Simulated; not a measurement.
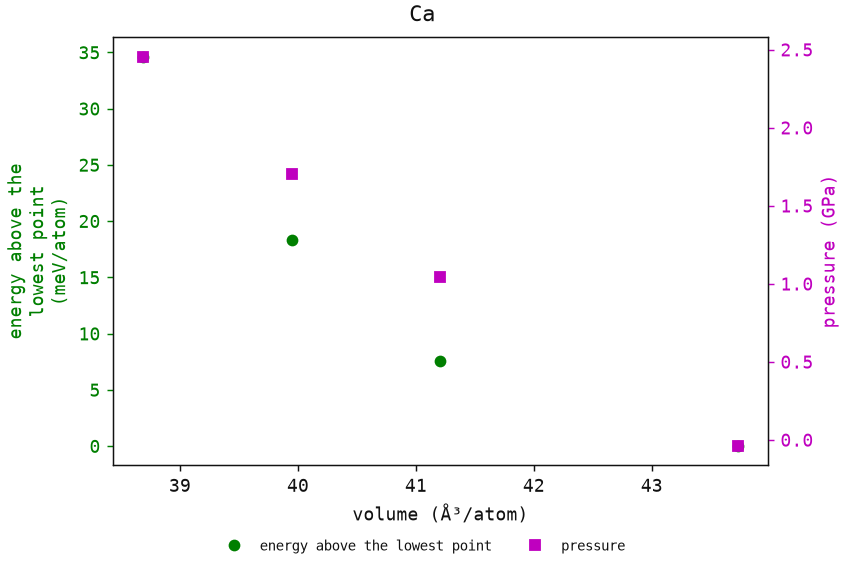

The figure shows the energy above the lowest point and pressure against volume for Ca, space group Fm-3m (No. 225) (one of a set of cubic test structures, which need not be the stable phase).

Calculation (development build): equation of state of a cubic crystal from periodic Kohn-Sham density functional theory without spin, third-order Birch-Murnaghan fit to the free energies; pressure corrected for the finite basis. Level: HSE06.

structure type fcc; atoms in cell 1; space group number 225; lattice centring face-centred primitive; k mesh 6×6×6; occupation method Fermi–Dirac; occupation width 0.1 eV; wave cutoff 700 eV; datasets hard PAW; density tolerance 1e-10 eV; bands 9; density cutoff ratio 4; search for lower states default; exchange singularity regularized.

The point at volume 42.47 Å³/atom is left out of the plot. What does the calculation give there?

| volume (Å³/atom) | energy above the lowest point (meV/atom) | pressure (GPa) |
| --- | --- | --- |
| 42.47 | 1.7 | 0.470 |

Caveats: modest k-mesh, values are not fully converged in k; pseudopotentials made with PBE, not this functional.
